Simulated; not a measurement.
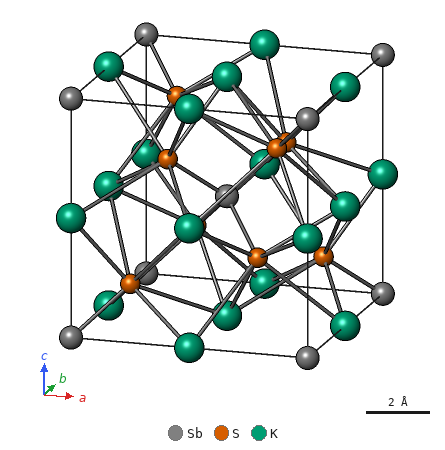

Crystal structure, ball-and-stick style, seen slightly off an axis. The conventional unit cell is drawn as a box. Cell: a = 7.90 Å, b = 7.90 Å, c = 7.90 Å, α = 90.00°, β = 90.00°, γ = 90.00°.

The structure is a generated cell, made by putting these elements into a known structure type (the compound may or may not exist in this form); no relaxation was done. A calculation with the program used it as input.

Describe the arrangement of the atoms.

Answer. Its composition is K3SbS4. The lattice is body-centred cubic and the space group I-43m (No. 217). It has 16 atoms to the cell (6 K, 2 Sb, 8 S). The neighbours of Sb are four S in a tetrahedral arrangement at about 2.6 Å. S is linked to six K and one Sb (about 3.2 to 3.8 Å to K, 2.6 Å to Sb). The neighbours of K are eight S at about 3.2 to 3.8 Å. With all bonds counted the structure is a three-dimensional framework. Leaving out the bonds to K, what remains is separate SbS4 groups.

Method used: unnamed code, DFT, PAW plane waves, PBE. It ran with a cutoff energy of 420 eV, k-points about 0.22 Å⁻¹ apart, Fermi-Dirac smearing of 0.014 eV, no spin polarisation.

What is the electronic character?

Answer. A semiconductor at this level, with a gap of 0.97 eV on the k-mesh.

What net charge does each kind of atom have (Bader)?

Answer. K +0.81 e; Sb +1.15 e; S -0.90 e.

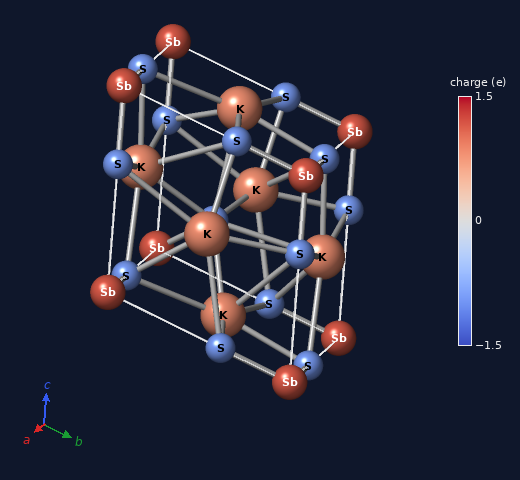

The atoms coloured by those charges. The run's cell of 8 atoms is drawn, so axes and origin can differ from the first picture.

Is this an equilibrium geometry for the method given?

Answer. No. The largest force is 1.73 eV/Å, on S. The pressure is -3.9 GPa, so the cell would contract.

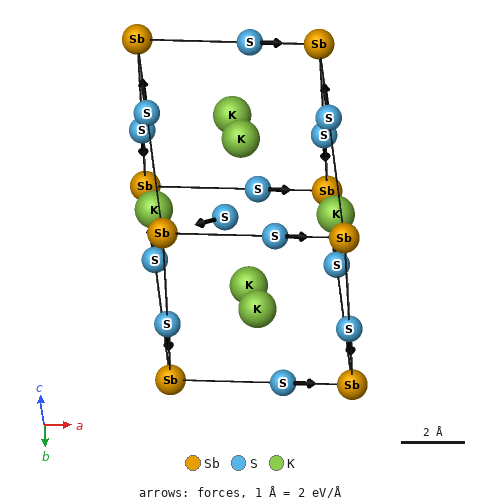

The forces as arrows. The run's cell of 8 atoms is drawn, so axes and origin can differ from the first picture.

Run time: the run behind this (8 atoms in its input) took 49 s of wall time on one thread (processor not recorded). The program was a development build.
